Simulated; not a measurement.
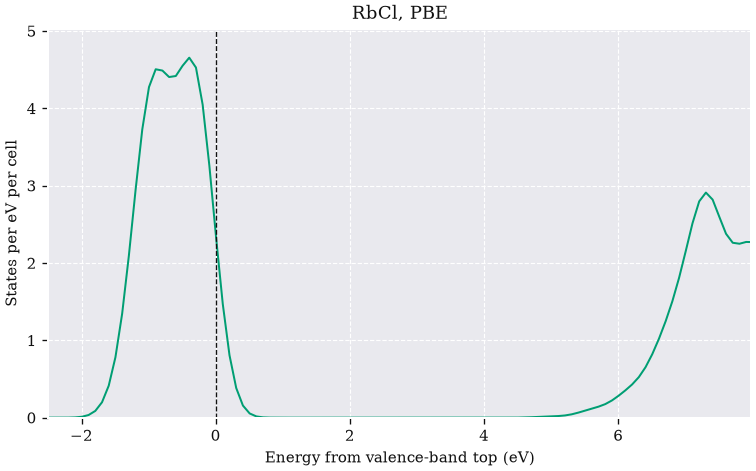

Density of states of CsCl-type RbCl, space group Pm-3m (No. 221), 2 atoms in the cell, relaxed with r2SCAN (cubic a = 3.932 Å). Computed with an electronic-structure code: PBE, built-in PAW set, no spin polarisation, no spin-orbit coupling, 6×6×6 k mesh, 420 eV cutoff. Energies are counted from the top of the valence band. The DOS curve is built from the levels of the k mesh with Gaussians 0.55 eV wide, which also blur the band edges; ripples of that width can come from the mesh.

There is a gap; over the k points computed it is 4.98 eV (indirect; the smallest direct gap on the k mesh is 5.07 eV). Within the window shown, the tallest peak of the filled states lies 0.4 eV under the valence-band top, at about 4.7 states per eV and cell.

LDA, GGA and most meta-GGA functionals understate gaps. The usual form of RbCl is rocksalt.

Time and hardware: the PBE band structure behind this (2 atoms in its input) needed 1.6 s on 2 threads (processor not recorded). The program was a development build.
